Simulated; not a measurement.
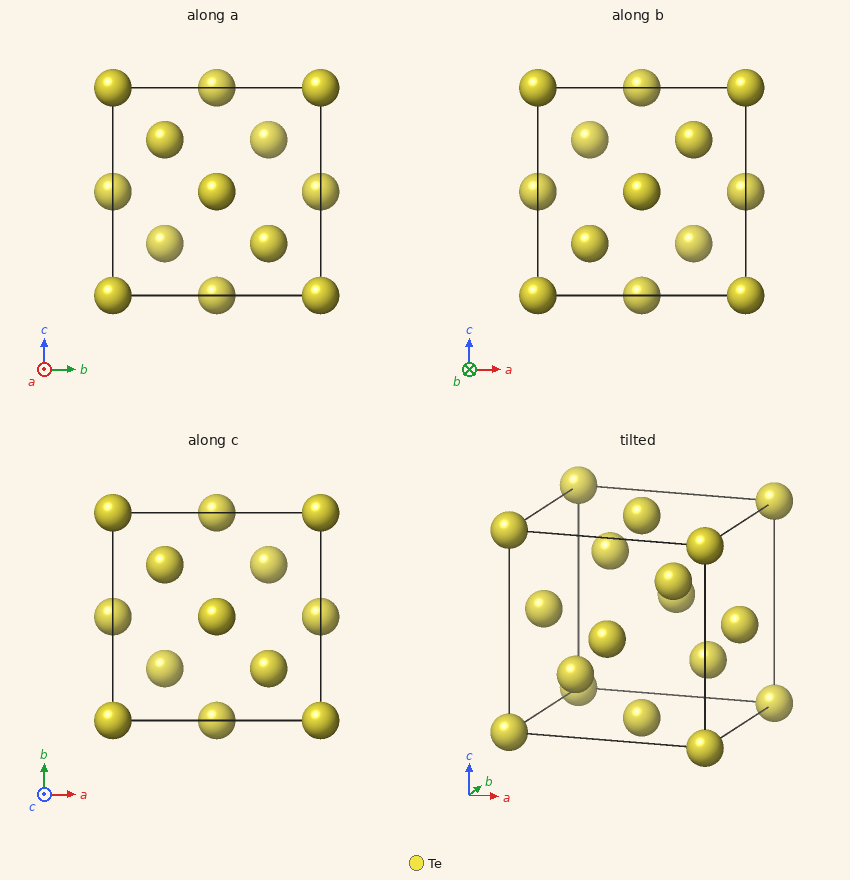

Drawn in the spheres-only manner and seen along the a axis, along the b axis, along the c axis and slightly off an axis. The frame is the conventional unit cell; atoms at its boundary are shown with their periodic copies.

Lattice parameters: a = 7.1869 Å, b = 7.1869 Å, c = 7.1869 Å, α = 90.000°, β = 90.000°, γ = 90.000°.

Q: Give the atomic positions as a CIF in P1 with every atom of the cell.

A:
```cif
data_structure
_symmetry_space_group_name_H-M 'P 1'
_symmetry_Int_Tables_number 1
_cell_length_a 7.1869
_cell_length_b 7.1869
_cell_length_c 7.1869
_cell_angle_alpha 90.000
_cell_angle_beta 90.000
_cell_angle_gamma 90.000
_cell_volume 371.21
loop_
_atom_site_label
_atom_site_type_symbol
_atom_site_fract_x
_atom_site_fract_y
_atom_site_fract_z
_atom_site_occupancy
Te1 Te 0.7500 0.7500 0.2500 1
Te2 Te 0.0000 0.5000 0.5000 1
Te3 Te 0.7500 0.2500 0.7500 1
Te4 Te 0.0000 0.0000 0.0000 1
Te5 Te 0.2500 0.7500 0.7500 1
Te6 Te 0.5000 0.5000 0.0000 1
Te7 Te 0.2500 0.2500 0.2500 1
Te8 Te 0.5000 0.0000 0.5000 1
```

The starting point was a structure type filled with this element by a generator (whether the element takes this form wasn't checked). Earlier steps of the study may have refined or changed the cell and positions. It was run through an electronic-structure code as a DFT input.
